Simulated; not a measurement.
# Geometry relaxation, with input and output: B$_{3}$N (part 2 of 2)

B$_{3}$N (R-3m, 8 atoms in the cell); DFT PBE, scalar-relativistic, plane waves, PAW; cutoff 420 eV, 12×12×12 k-mesh, Gaussian smearing of 0.1 eV. The structure was made by swapping elements on the sites of another compound; it need not be a known phase. The run did not end well. It belongs to a series of runs on one base structure; here: anti-ScCl3 type (R-3, No. 148).

Geometry of the input (Å; fractional positions):
```
1.8870  1.0895  6.2114
-1.8870  1.0895  6.2114
0.0000  -2.1789  6.2114
B  0.2879  0.2879  0.8031
B  0.8031  0.2879  0.2879
B  0.2879  0.8031  0.2879
B  0.7121  0.7121  0.1969
B  0.1969  0.7121  0.7121
B  0.7121  0.1969  0.7121
N  0.4063  0.4063  0.4063
N  0.5937  0.5937  0.5937
```

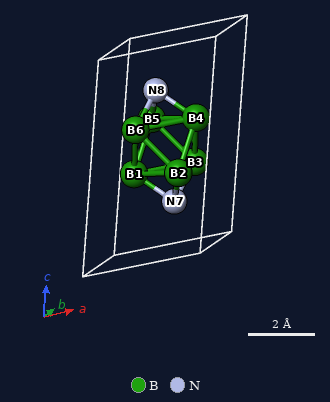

Figure 1. The geometry at step 5 of the log (ball-and-stick view of the reduced cell, seen slightly off an axis; atoms are numbered from 1 in the order of the input).

### Output, continued
```
SCF iter   1: F=—  HF=-1700.829060 eV  |F-HF|=—  |Δ(HF+E_count)|=         —  Δρ=1.45e-3  dr2=2.25e-3  ethr=6.90e-6  ⟨swp⟩=2.8  Hψ=27663  notcnv=0
preconditioner: auto → LDOS  [metal: Δε(μ)=0.008 eV  Ē_g=13.078 eV  σ=0.100 eV  W_gap=0.04  n_scr=16 (ndim 8)  ℏωp=22.1 eV  f_vac=0.161  D(μ)=1.78/eV (n_scr^D=10)  β→1.0]
SCF iter   2: F=—  HF=-1700.828630 eV  |F-HF|=—  |Δ(HF+E_count)|=   4.30e-4  Δρ=5.31e-4  dr2=2.46e-4  ethr=6.90e-6  ⟨swp⟩=2.1  Hψ=6314  notcnv=0
SCF iter   3: F=—  HF=-1700.828563 eV  |F-HF|=—  |Δ(HF+E_count)|=   6.67e-5  Δρ=2.03e-4  dr2=5.22e-5  ethr=8.80e-7  ⟨swp⟩=2.0  Hψ=6583  notcnv=0
SCF iter   4: F=—  HF=-1700.828527 eV  |F-HF|=—  |Δ(HF+E_count)|=   3.60e-5  Δρ=6.45e-5  dr2=7.72e-6  ethr=1.87e-7  ⟨swp⟩=2.8  Hψ=6630  notcnv=0
SCF iter   5: F=—  HF=-1700.828526 eV  |F-HF|=—  |Δ(HF+E_count)|=   5.25e-7  Δρ=1.66e-5  dr2=3.56e-7  ethr=2.76e-8  ⟨swp⟩=2.7  Hψ=6241  notcnv=0
SCF iter   6: F=-1700.828526 eV  HF=-1700.828526 eV  |F-HF|=4.79e-9  |Δ(HF+E_count)|=   6.86e-8  Δρ=2.57e-6  dr2=7.32e-9  ethr=9.49e-11  ⟨swp⟩=5.5  Hψ=24243  notcnv=0
SCF 9 converged in 6 iterations: F = -1700.828526 eV  dr2 = 7.32e-9
  greatest PAW one-centre occupation: 0.808 electrons in one spin orbital (limit 2), on the N atom at site 7 (counted from 0), in its partial waves of l = 0
relax step   9: F+E_penalty+E_count = -1700.82852628 eV  Δ(F+E_penalty+E_count) = +2.268e-3 eV  max|allowed force component| = 7.206e-2 eV/Å  Δτ_max = 0.0058 Å  P = +0.235 GPa  Ω = 79.111 Å³  energy of the carried Pulay correction = -2.726e-3 eV  (6 SCF iters, dr2 threshold 2.66e-8 eV, rejected (line search))
Crystal: 8 atoms, lattice volume = 79.120 Å³
Basis set: ecut = 420 eV, 1551 PW (Γ), FFT grids on a1−a3, a2−a3, a3, exchange–correlation on 54×54×90 points (8 copies of the dense FFT grid, shifted against one another)
iter 1 solved again at ethr=4.14e-6 eV; its pass at ethr=3.10e-3 eV (dr2=1.16e-3 eV) is discarded
SCF iter   1: F=—  HF=-1700.830503 eV  |F-HF|=—  |Δ(HF+E_count)|=         —  Δρ=1.01e-3  dr2=1.30e-3  ethr=4.14e-6  ⟨swp⟩=2.5  Hψ=25297  notcnv=0
preconditioner: auto → LDOS  [metal: Δε(μ)=0.014 eV  Ē_g=13.042 eV  σ=0.100 eV  W_gap=0.08  n_scr=16 (ndim 8)  ℏωp=22.1 eV  f_vac=0.158  D(μ)=1.82/eV (n_scr^D=16)  β→1.0]
SCF iter   2: F=—  HF=-1700.830255 eV  |F-HF|=—  |Δ(HF+E_count)|=   2.47e-4  Δρ=5.19e-4  dr2=2.13e-4  ethr=4.14e-6  ⟨swp⟩=2.0  Hψ=6525  notcnv=0
SCF iter   3: F=—  HF=-1700.830189 eV  |F-HF|=—  |Δ(HF+E_count)|=   6.65e-5  Δρ=1.47e-4  dr2=2.77e-5  ethr=7.59e-7  ⟨swp⟩=2.0  Hψ=6563  notcnv=0
SCF iter   4: F=—  HF=-1700.830161 eV  |F-HF|=—  |Δ(HF+E_count)|=   2.78e-5  Δρ=3.79e-5  dr2=2.78e-6  ethr=9.90e-8  ⟨swp⟩=2.4  Hψ=6488  notcnv=0
SCF iter   5: F=—  HF=-1700.830162 eV  |F-HF|=—  |Δ(HF+E_count)|=   8.88e-7  Δρ=8.39e-6  dr2=5.51e-8  ethr=9.93e-9  ⟨swp⟩=2.7  Hψ=6348  notcnv=0
SCF iter   6: F=—  HF=-1700.830162 eV  |F-HF|=—  |Δ(HF+E_count)|=   1.01e-8  Δρ=1.15e-6  dr2=9.70e-10  ethr=1.97e-10  ⟨swp⟩=2.4  Hψ=6777  notcnv=0
SCF iter   7: F=-1700.830162 eV  HF=-1700.830162 eV  |F-HF|=1.68e-11  |Δ(HF+E_count)|=  5.63e-10  Δρ=2.26e-7  dr2=2.65e-11  ethr=1.00e-12  ⟨swp⟩=7.3  Hψ=21600  notcnv=0
SCF 10 converged in 7 iterations: F = -1700.830162 eV  dr2 = 2.65e-11
relax step  10: F+E_penalty+E_count = -1700.83016215 eV  Δ(F+E_penalty+E_count) = +6.320e-4 eV  max|allowed force component| = 1.175e-3 eV/Å  Δτ_max = 0.0054 Å  P = -0.005 GPa  Ω = 79.120 Å³  energy of the carried Pulay correction = -2.721e-3 eV  (7 SCF iters, accepted)
```

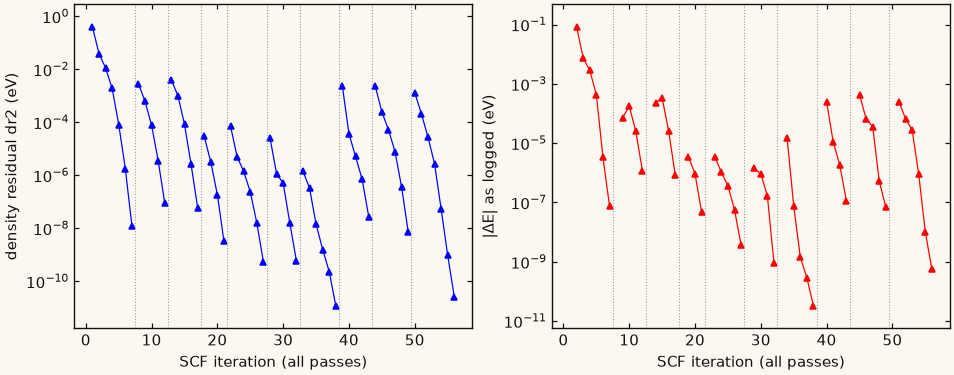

Figure 2. Convergence of the self-consistent field: density residual dr2 and size of the energy change against the SCF iteration. The dotted lines part the SCF passes of the relaxation: geometry steps, rejected trials and re-solves on a re-selected basis. The 10 passes take 4 to 7 iterations each, 56 in all.

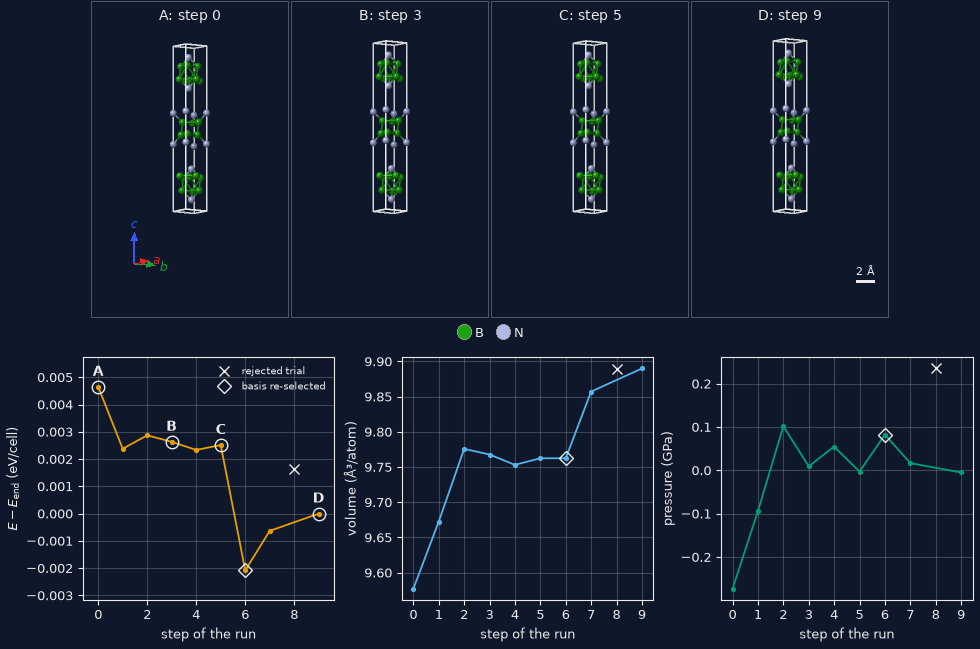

Figure 3. Frames of the relaxation (ball-and-stick view of the cell 3 times as large as that of the calculation, set on its symmetry axes, seen at an oblique angle) above the curves, on which the letters mark them (the first geometry is step 0 here and step 1 in the log).

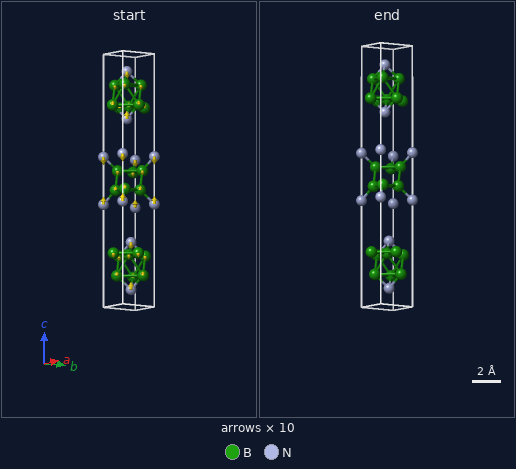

Figure 4. Before (left) and after (right) the relaxation, at one scale (ball-and-stick view of the cell 3 times as large as that of the calculation, set on its symmetry axes, seen at an oblique angle). The yellow arrows give the displacements (without the part carried along by the change of the cell), magnified 10 times. The run was cut off at its time limit before the relaxation converged, so the last structure is only a point on the way. The energy falls by 4.7 meV per cell of the calculation in 8 geometry steps. Largest force component: 0.16 eV/Å at the start, 0.0012 eV/Å at the end. The pressure goes from −0.27 to 0.00 GPa. The line search rejected the trial step at point 8 (counted from 0) and went back. The largest moves relative to the cell, 0.060 Å, are those of N7 and N8. By element the largest moves are N 0.060 Å, B 0.032 Å. The drawn cell changes as follows: a = b 3.774 → 3.776 Å (0.0 %), c 18.634 → 19.224 Å (+3.2 %); the volume changes by +3.3 %. Among the contacts that change: B1–B5 1.878 → 1.864 Å. The space group stays R-3m (No. 166). (Atoms are counted from 1 in the order of the input.)

```
Step cancelled. What follows is not a result of the run: it is the report of the last solve that finished, which converged after 7 SCF iterations.
Free energy (F): -1700.830162 eV
Harris-Foulkes:  -1700.830162 eV  (|F-HF|=1.68e-11)
Internal energy: -1700.821134 eV  (E = F + TS)
E sigma→0 (E₀):  -1700.825648 eV
Entropy (-TS):   -0.009028 eV (-1.129 meV/atom)
Fermi energy:    5.006963 eV
--- Per-component energies (eV) ---
  E_band       = -70.946325
  E_kinetic    = 557.777278
  E_local      = -1255.598116  (includes V_loc(G=0)·N_el)
  E_nonlocal   = 160.295950
  E_hartree    = 450.424033
  E_xc         = -312.169500
  E_vxc        = -380.321742  (∫ρ·V_xc dr)
  E_paw        = -725.829559  (= ΣΔE_a)
  E_vpaw       = -53.947880  (= ΣTr[D̂ρ^β])
  E_aug_tail   = 0.000175  (compensation charges beyond the density's cutoff)
  E_ewald      = -575.721394
  E_smearing   = -0.009028  (= −TS)
  E_closure    = 0.000000  (closes the sum)
  Σ components = -1700.830162   (vs F -1700.830162, Δ=0.00e0)
--- Forces (eV/Å), atoms counted from 1 ---
  atom   1  B      0.00000000     0.00117478    -0.00028533
  atom   2  B     -0.00101739    -0.00058739    -0.00028533
  atom   3  B      0.00101739    -0.00058739    -0.00028533
  atom   4  B      0.00000000    -0.00117478     0.00028533
  atom   5  B      0.00101739     0.00058739     0.00028533
  atom   6  B     -0.00101739     0.00058739     0.00028533
  atom   7  N     -0.00000000    -0.00000000     0.00113837
  atom   8  N     -0.00000000     0.00000000    -0.00113837
  max |Σ_I F_I| component: 1.68e-17 eV/Å
--- Stress (GPa, compression-positive) ---
       -0.439054       0.000000      -0.000000
        0.000000      -0.439054      -0.000000
       -0.000000      -0.000000      -0.423731
  P = ⅓ Tr σ = -0.4339 GPa (-4.339 kbar)
--- Band table (eV; the first three rows and the last of 189) ---
  k-point 0: bands = ["-14.0791", "-12.6510", "-7.4908", "-3.2763", "-2.1919", "-1.4859", "-1.4859", "-0.9516", "-0.9516", "1.3989", "1.3989", "1.5711", "3.0791", "3.0791", "3.6437", "7.5771", "7.5771", "7.6006", "9.9700", "14.0675", "14.0686", "14.4680"]
  k-point 1: bands = ["-14.0491", "-12.6343", "-7.4774", "-3.4722", "-2.3646", "-1.6984", "-1.5134", "-0.9213", "-0.8507", "1.4774", "1.5032", "1.7051", "2.9573", "3.1806", "3.7074", "7.5149", "7.6624", "7.9239", "10.2246", "13.7468", "14.3382", "14.5294"]
  k-point 2: bands = ["-13.9648", "-12.5881", "-7.4443", "-3.9357", "-2.7696", "-2.0636", "-1.7093", "-0.7788", "-0.6771", "1.4583", "1.7367", "1.8019", "3.0988", "3.5284", "3.7971", "7.4331", "7.9090", "8.8098", "10.8292", "13.2937", "14.1834", "14.3676"]
  k-point 188: bands = ["-14.0626", "-12.6838", "-7.4640", "-3.1233", "-2.2267", "-1.4991", "-1.4991", "-0.9341", "-0.9341", "0.9316", "1.3958", "1.3958", "3.0774", "3.0774", "4.2283", "7.3963", "7.5692", "7.5692", "11.3070", "13.5814", "13.9640", "13.9931"]
End of that report.
Error: SIGTERM received: cancelled by the caller after 10 completed ionic steps
```

### Trajectory as extended XYZ (Å, eV, eV/Å), 10 frames, from step=1 to step=10
```
8
Lattice="1.8870 1.0895 6.2114 -1.8870 1.0895 6.2114 0.0000 -2.1789 6.2114" Properties=species:S:1:pos:R:3:forces:R:3 step=1 energy=-1700.82551 pressure_GPa=-0.27
B     0.0000   -1.1226    8.5644    0.0000   0.0555   0.1601
B     0.9722    0.5613    8.5644   -0.0481  -0.0277   0.1601
B    -0.9722    0.5613    8.5644    0.0481  -0.0277   0.1601
B     0.0000    1.1226   10.0697    0.0000  -0.0555  -0.1601
B    -0.9722   -0.5613   10.0697    0.0481   0.0277  -0.1601
B     0.9722   -0.5613   10.0697   -0.0481   0.0277  -0.1601
N     0.0000    0.0000    7.5701    0.0000   0.0000  -0.0146
N     0.0000    0.0000   11.0640    0.0000   0.0000   0.0146
8
Lattice="1.8880 1.0900 6.2668 -1.8880 1.0900 6.2668 0.0000 -2.1801 6.2668" Properties=species:S:1:pos:R:3:forces:R:3 step=2 energy=-1700.82778 pressure_GPa=-0.09
B     0.0000   -1.1229    8.6518    0.0000   0.0326   0.0913
B     0.9724    0.5614    8.6518   -0.0282  -0.0163   0.0913
B    -0.9724    0.5614    8.6518    0.0282  -0.0163   0.0913
B     0.0000    1.1229   10.1485    0.0000  -0.0326  -0.0913
B    -0.9724   -0.5614   10.1485    0.0282   0.0163  -0.0913
B     0.9724   -0.5614   10.1485   -0.0282   0.0163  -0.0913
N     0.0000    0.0000    7.6575    0.0000   0.0000  -0.0464
N     0.0000    0.0000   11.1428    0.0000   0.0000   0.0464
8
Lattice="1.8882 1.0901 6.3324 -1.8882 1.0901 6.3324 0.0000 -2.1803 6.3324" Properties=species:S:1:pos:R:3:forces:R:3 step=3 energy=-1700.82729 pressure_GPa=0.10
B     0.0000   -1.1221    8.7549    0.0000   0.0015   0.0053
B     0.9718    0.5611    8.7549   -0.0013  -0.0007   0.0053
B    -0.9718    0.5611    8.7549    0.0013  -0.0007   0.0053
B     0.0000    1.1221   10.2424    0.0000  -0.0015  -0.0053
B    -0.9718   -0.5611   10.2424    0.0013   0.0007  -0.0053
B     0.9718   -0.5611   10.2424   -0.0013   0.0007  -0.0053
N     0.0000    0.0000    7.7584    0.0000   0.0000  -0.0427
N     0.0000    0.0000   11.2389    0.0000   0.0000   0.0427
8
Lattice="1.8881 1.0901 6.3277 -1.8881 1.0901 6.3277 0.0000 -2.1802 6.3277" Properties=species:S:1:pos:R:3:forces:R:3 step=4 energy=-1700.82753 pressure_GPa=0.01
B     0.0000   -1.1218    8.7474    0.0000   0.0007   0.0038
B     0.9715    0.5609    8.7474   -0.0006  -0.0004   0.0038
B    -0.9715    0.5609    8.7474    0.0006  -0.0004   0.0038
B     0.0000    1.1218   10.2356    0.0000  -0.0007  -0.0038
B    -0.9715   -0.5609   10.2356    0.0006   0.0004  -0.0038
B     0.9715   -0.5609   10.2356   -0.0006   0.0004  -0.0038
N     0.0000    0.0000    7.7499    0.0000   0.0000  -0.0150
N     0.0000    0.0000   11.2331    0.0000   0.0000   0.0150
8
Lattice="1.8876 1.0898 6.3214 -1.8876 1.0898 6.3214 0.0000 -2.1796 6.3214" Properties=species:S:1:pos:R:3:forces:R:3 step=5 energy=-1700.82783 pressure_GPa=0.05
B     0.0000   -1.1213    8.7382    0.0000  -0.0014  -0.0033
B     0.9711    0.5606    8.7382    0.0013   0.0007  -0.0033
B    -0.9711    0.5606    8.7382   -0.0013   0.0007  -0.0033
B     0.0000    1.1213   10.2261    0.0000   0.0014   0.0033
B    -0.9711   -0.5606   10.2261   -0.0013  -0.0007   0.0033
B     0.9711   -0.5606   10.2261    0.0013  -0.0007   0.0033
N     0.0000    0.0000    7.7398    0.0000   0.0000  -0.0025
N     0.0000    0.0000   11.2244    0.0000   0.0000   0.0025
8
Lattice="1.8879 1.0900 6.3258 -1.8879 1.0900 6.3258 0.0000 -2.1799 6.3258" Properties=species:S:1:pos:R:3:forces:R:3 step=6 energy=-1700.82765 pressure_GPa=-0.00
B     0.0000   -1.1214    8.7446    0.0000  -0.0001  -0.0006
B     0.9712    0.5607    8.7446    0.0001   0.0000  -0.0006
B    -0.9712    0.5607    8.7446   -0.0001   0.0000  -0.0006
B     0.0000    1.1214   10.2329    0.0000   0.0001   0.0006
B    -0.9712   -0.5607   10.2329   -0.0001   0.0000   0.0006
B     0.9712   -0.5607   10.2329    0.0001   0.0000   0.0006
N     0.0000    0.0000    7.7464    0.0000   0.0000   0.0001
N     0.0000    0.0000   11.2312    0.0000   0.0000  -0.0001
8
Lattice="1.8879 1.0900 6.3258 -1.8879 1.0900 6.3258 0.0000 -2.1799 6.3258" Properties=species:S:1:pos:R:3:forces:R:3 step=7 energy=-1700.83224 pressure_GPa=0.08
B     0.0000   -1.1214    8.7446    0.0000   0.0000   0.0010
B     0.9712    0.5607    8.7446    0.0000   0.0000   0.0010
B    -0.9712    0.5607    8.7446    0.0000   0.0000   0.0010
B     0.0000    1.1214   10.2329    0.0000   0.0000  -0.0010
B    -0.9712   -0.5607   10.2329    0.0000   0.0000  -0.0010
B     0.9712   -0.5607   10.2329    0.0000   0.0000  -0.0010
N     0.0000    0.0000    7.7464    0.0000   0.0000  -0.0001
N     0.0000    0.0000   11.2312    0.0000   0.0000   0.0001
8
Lattice="1.8882 1.0901 6.3853 -1.8882 1.0901 6.3853 0.0000 -2.1802 6.3853" Properties=species:S:1:pos:R:3:forces:R:3 step=8 energy=-1700.83079 pressure_GPa=0.02
B     0.0000   -1.1218    8.8339    0.0000   0.0057  -0.0030
B     0.9715    0.5609    8.8339   -0.0049  -0.0028  -0.0030
B    -0.9715    0.5609    8.8339    0.0049  -0.0028  -0.0030
B     0.0000    1.1218   10.3219    0.0000  -0.0057   0.0030
B    -0.9715   -0.5609   10.3219    0.0049   0.0028   0.0030
B     0.9715   -0.5609   10.3219   -0.0049   0.0028   0.0030
N     0.0000    0.0000    7.8359    0.0000   0.0000  -0.0016
N     0.0000    0.0000   11.3199    0.0000   0.0000   0.0016
8
Lattice="1.8845 1.0880 6.4305 -1.8845 1.0880 6.4305 0.0000 -2.1761 6.4305" Properties=species:S:1:pos:R:3:forces:R:3 step=9 energy=-1700.82853 pressure_GPa=0.24 accepted=F
B     0.0000   -1.1170    8.8972    0.0000  -0.0715   0.0721
B     0.9674    0.5585    8.8972    0.0619   0.0358   0.0721
B    -0.9674    0.5585    8.8972   -0.0619   0.0358   0.0721
B     0.0000    1.1170   10.3941    0.0000   0.0715  -0.0721
B    -0.9674   -0.5585   10.3941   -0.0619  -0.0358  -0.0721
B     0.9674   -0.5585   10.3941    0.0619  -0.0358  -0.0721
N     0.0000    0.0000    7.8974    0.0000   0.0000  -0.0392
N     0.0000    0.0000   11.3940    0.0000   0.0000   0.0392
8
Lattice="1.8880 1.0900 6.4079 -1.8880 1.0900 6.4079 0.0000 -2.1800 6.4079" Properties=species:S:1:pos:R:3:forces:R:3 step=10 energy=-1700.83016 pressure_GPa=-0.00
B     0.0000   -1.1215    8.8675    0.0000   0.0012  -0.0003
B     0.9712    0.5607    8.8675   -0.0010  -0.0006  -0.0003
B    -0.9712    0.5607    8.8675    0.0010  -0.0006  -0.0003
B     0.0000    1.1215   10.3561    0.0000  -0.0012   0.0003
B    -0.9712   -0.5607   10.3561    0.0010   0.0006   0.0003
B     0.9712   -0.5607   10.3561   -0.0010   0.0006   0.0003
N     0.0000    0.0000    7.8692    0.0000   0.0000   0.0011
N     0.0000    0.0000   11.3544    0.0000   0.0000  -0.0011
```

### Outcome

| quantity | value |
| --- | --- |
| outcome | stopped at the time limit |
| space group (tolerance 0.01 Å) | R-3m (166) |
| final cell | a = 6.769 Å, b = 6.769 Å, c = 6.769 Å, α = 32.39°, β = 32.39°, γ = 32.39° |
| wall time | 5.3 min |
| peak memory | 0.59 GiB |

### What went wrong

The run was cut off by its time limit, so the output is incomplete.

Hardware: one thread of Intel Xeon Platinum 8259CL (Skylake/Cascade Lake). The host was shared, and the program was a development build.
